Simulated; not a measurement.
ZnO

The calculation's input:

```
crystal:
  lattice:
    - [1.43323, -3.52708, 0.0]
    - [1.43323, 3.52708, 0.0]
    - [0.0, 0.0, 2.83849]
  atoms:
    - { symbol: Zn, position: [0.0, 0.0, 0.0] }
    - { symbol: O, position: [0.5, 0.5, 0.5] }
hamiltonian:
  xc: pbesol
  pseudopotentials: { kind: paw }
kpoints:
  mp_grid: { grid: [10, 10, 9] }
scf:
  occupations: { method: fermi_dirac, width: 0.05 }
output:
  forces: true
  stress: true
  eigenvalues: true
  write_density: true
  write_potential: true
  elf: true
  volumetric_format: npy
relax:
  f_tol: 0.01
  max_steps: 40
  cell: { stress_tol: 0.05 }
```

Launched as:

```sh
dft run input.yaml --threads 2 --pin off --max-ram 5632MiB --backend cpu --events-out ev --progress --plain --runs-dir out
```

Below, planes, directions and counts refer to the conventional cell (a = 2.86 Å, b = 6.04 Å, c = 2.79 Å, α = 90.00°, β = 90.00°, γ = 90.00°).

The fields are those of the relaxed geometry.

Space group Cmmm; a generated structure, not necessarily the stable one.

All numbers below come from an electronic-structure code, Kohn-Sham DFT of a periodic cell, PBEsol, built-in PAW.

The density is the valence pseudo-density of a PAW calculation; it isn't the true density close to the nuclei.

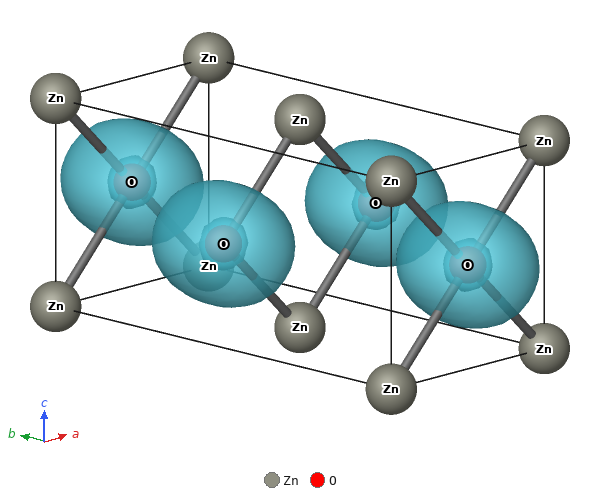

Figure 1. Isosurface of the electron localisation function at 0.65 (cyan), seen at an oblique angle. Only the valence region is drawn (cores and ρ < 0.01 e/Å³ removed). Sticks mark near contacts.

Where are the electrons localised?

Answer. At this value the surface marks out two regions wrapped around O (the valence shell of each), counted in one cell of 4 atoms. Regions shared between cells count once. Profiles from the grid: Zn–O (2.00 Å): the ELF peaks at about 0.80 in the valence shell of O, 0.6 Å from its nucleus, and is about 0.25 at the midpoint (no shared electron pair shows on this line).

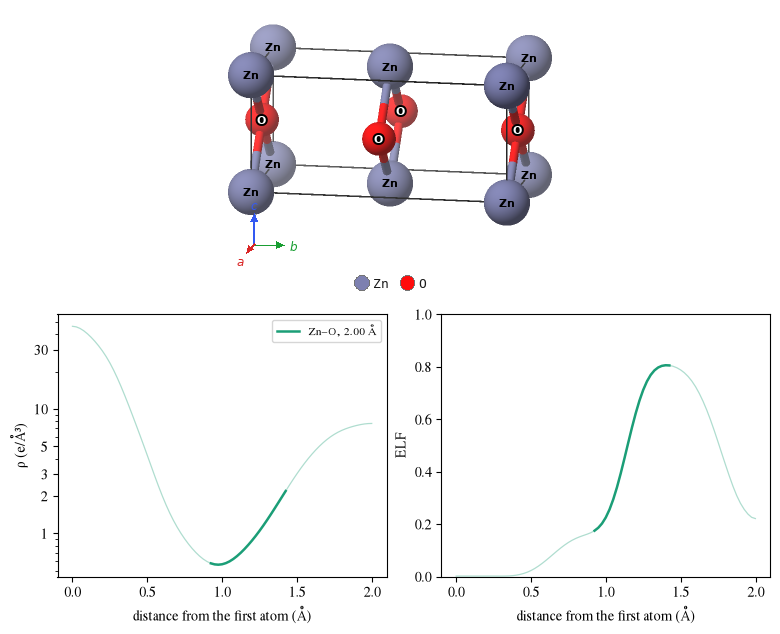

Figure 2. Valence electron density and electron localisation function along straight lines between neighbouring atoms. Thin, pale parts lie inside the atomic spheres. The structure is drawn too.

What can be read from the curves?

Answer. Zn–O (2.00 Å): the density is about 0.57 e/Å³ at the midpoint; the ELF peaks at about 0.80 in the valence shell of O, 0.6 Å from its nucleus, and is about 0.25 at the midpoint (no shared electron pair shows on this line).

Metal or insulator at this level of theory?

Answer. It has no gap at the Fermi level in this calculation.

The PBEsol cell relaxation behind this (2 atoms in its input) took 51 s (wall time) on 2 threads of Intel Xeon Platinum 8259CL (Skylake/Cascade Lake), with a peak memory of 0.44 GiB. The host was shared with other jobs. The program was a development build.
